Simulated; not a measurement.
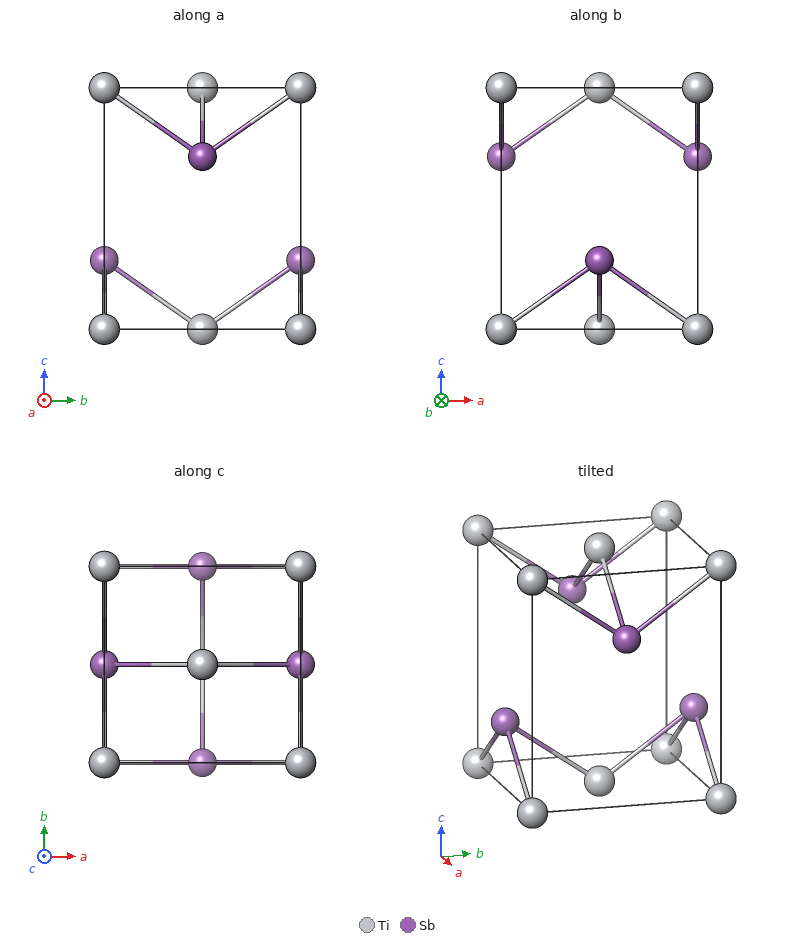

A ball-and-stick rendering, viewed along the a axis, along the b axis, along the c axis and slightly off an axis. Thin lines show the conventional unit cell, with boundary atoms drawn in all their periodic places.

Lattice parameters: a = 4.4361 Å, b = 4.4361 Å, c = 5.4583 Å, α = 90.000°, β = 90.000°, γ = 90.000°.

Record the structure as a CIF in P1 with every atom of the cell, with free fractional coordinates to two decimals.

Answer.
```cif
data_structure
_symmetry_space_group_name_H-M 'P 1'
_symmetry_Int_Tables_number 1
_cell_length_a 4.4361
_cell_length_b 4.4361
_cell_length_c 5.4583
_cell_angle_alpha 90.000
_cell_angle_beta 90.000
_cell_angle_gamma 90.000
_cell_volume 107.41
loop_
_atom_site_label
_atom_site_type_symbol
_atom_site_fract_x
_atom_site_fract_y
_atom_site_fract_z
_atom_site_occupancy
Ti1 Ti 0.00 0.00 0.00 1
Ti2 Ti 0.50 0.50 0.00 1
Sb1 Sb 0.50 0.00 0.29 1
Sb2 Sb 0.00 0.50 0.71 1
```

The cell started as a structure type filled with these elements by a generator (whether the compound takes this form wasn't checked). Earlier steps of the study may have refined or changed the cell and positions. The program was used for an electronic-structure calculation on it.

Time and hardware: the PBEsol single point behind this (4 atoms in its input) took 11 s (wall time) on 4 threads (processor not recorded). The program was a development build.
